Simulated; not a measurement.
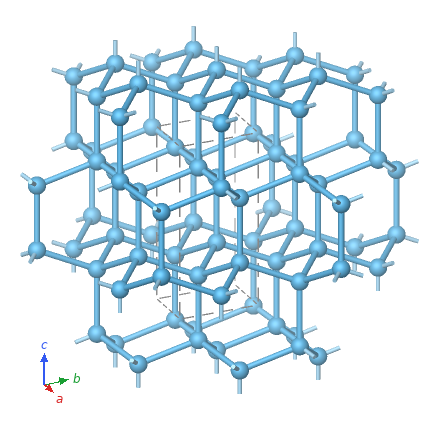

The picture shows a finite piece of the underlying net of a crystal structure, nodes on the atoms' positions. Nodes are coloured by topological kind. Short stubs are edges that leave the cut-out.

Classify the net: periodicity, connectivity, name.

Answer. A uninodal 4-connected, three-periodic net. It is the lon net, known from lonsdaleite, wurtzite and tridymite.

Give point symbol and coordination sequence.

Answer. 6^6, sequence 4, 12, 25, 44, 67, 96.

The net was derived as follows. BN (space group P6_3mc, No. 186): the geometry relaxed with the program, DFT PBE, scalar-relativistic, plane waves, PAW; the starting structure was generated, so it need not be a known form of this composition. Bonds are taken as B–N below 1.8 Å. Atoms with one bond or none are removed and atoms with two bonds are replaced by edges, until no such atom is left. B and N are 4-connected nodes.

Time and hardware: the PBE cell relaxation behind this (4 atoms in its input) took 4.4 s on one thread of Arm Neoverse V2, with a peak memory of 0.3 GiB. The host was shared, so the time is rough. The program was a development build.
